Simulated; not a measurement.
Given this structure, the geometry relaxed (final pressure about 1 GPa) with the program, DFT, PAW plane waves, pbe+U; the starting structure was generated, so it need not be a known form of this composition, written in its standard cell:

```
Rh Ti
1.0
     3.09348    0.00000    0.00000
     0.00000    3.09348    0.00000
     0.00000    0.00000    3.09348
Rh Ti
1 1
Direct
  0.00000 0.00000 0.00000
  0.50000 0.50000 0.50000
```

> What does the kinematic electron diffraction pattern along [110] look like at 300 kV (B = 0.5 Å²)?

The spots form a rectangular net whose two shortest vectors correspond to d = 3.09 Å and 2.19 Å, 90.0° apart. They are 0 0 1 and 1 -1 0. The pattern has symmetry 2mm. No reflection of this zone is absent.

Strongest reflections with d > 0.80 Å, one of each family (|F|² from tabulated Gaussian fits of the electron scattering factors, times a small damping for the curvature of the Ewald sphere):

| hkl | d (Å) | I (strongest = 100) |
| --- | --- | --- |
| 1 -1 0 | 2.187 | 100 |
| 0 0 2 | 1.547 | 48 |
| 1 -1 2 | 1.263 | 29 |
| 2 -2 0 | 1.094 | 19 |
| 2 -2 2 | 0.893 | 10 |
| 0 0 1 | 3.093 | 5 |

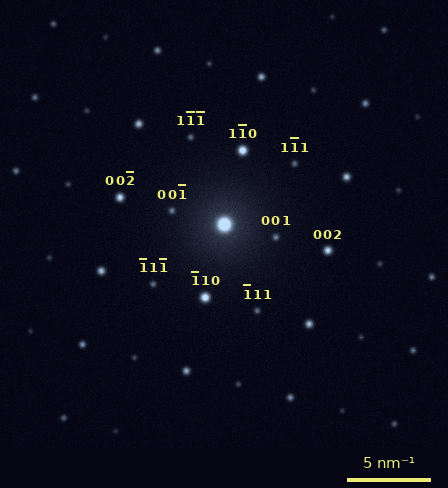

Calculated pattern, seen from the source side with [110] pointing towards the source.

Run time: the run behind this (2 atoms in its input) took 6 s of wall time on 2 threads of Arm Neoverse V2, with a peak memory of 0.34 GiB. The command was `dft run input.yaml --threads 2 --pin off --max-ram 3584MiB --backend cpu --events-out ev --progress --plain --runs-dir out`. The host was shared with other jobs. The program was a development build.
